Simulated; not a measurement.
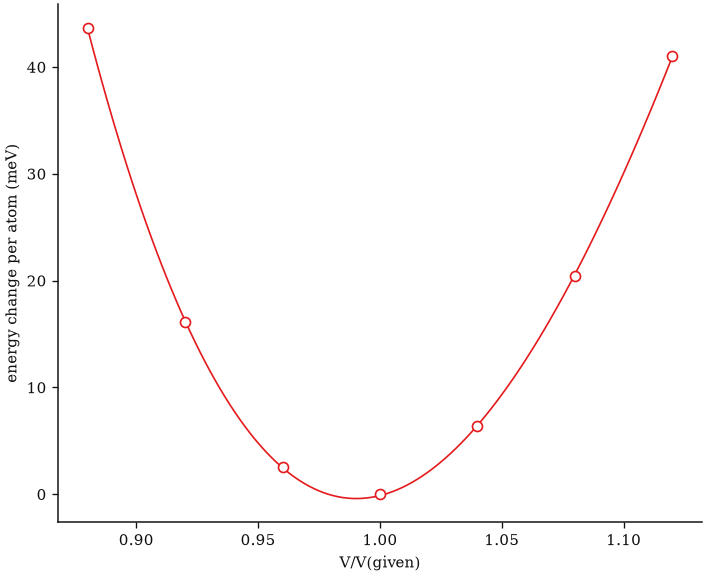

The plot gives the computed energy change per atom against V/V(given).

Method: plane-wave DFT, scalar-relativistic PAW made under PBE with cores redone for the functional, no dispersion; the given relaxed cell is scaled uniformly, energy at zero smearing counts from the unscaled cell, pressure at the given Fermi-Dirac smearing is positive in compression. Level: LDA, no spin polarisation.

Q: For which of these solids was it computed?
A. Lu, P6/mmm (No. 191), 25.7 Å³/atom
B. Y, Fd-3m (No. 227), 36.9 Å³/atom
C. La, Pm-3m (No. 221), 31.8 Å³/atom

A: C, La: energy change per atom from 0.00 meV to 43.66 meV, V0 31.45 Å³/atom, B0 30 GPa. The others give: Lu, energy change per atom from 0.00 meV to 69.44 meV, V0 25.65 Å³/atom, B0 52.4 GPa; Y, energy change per atom from 0.00 meV to 23.35 meV, V0 36.67 Å³/atom, B0 11.6 GPa.

Run times: 21 timed runs behind this took 0.81 to 8.4 s of wall time each (median 1.1 s), on 2 threads of various Arm Neoverse and Intel Xeon processors. The hosts were shared with other jobs. The program was a development build.
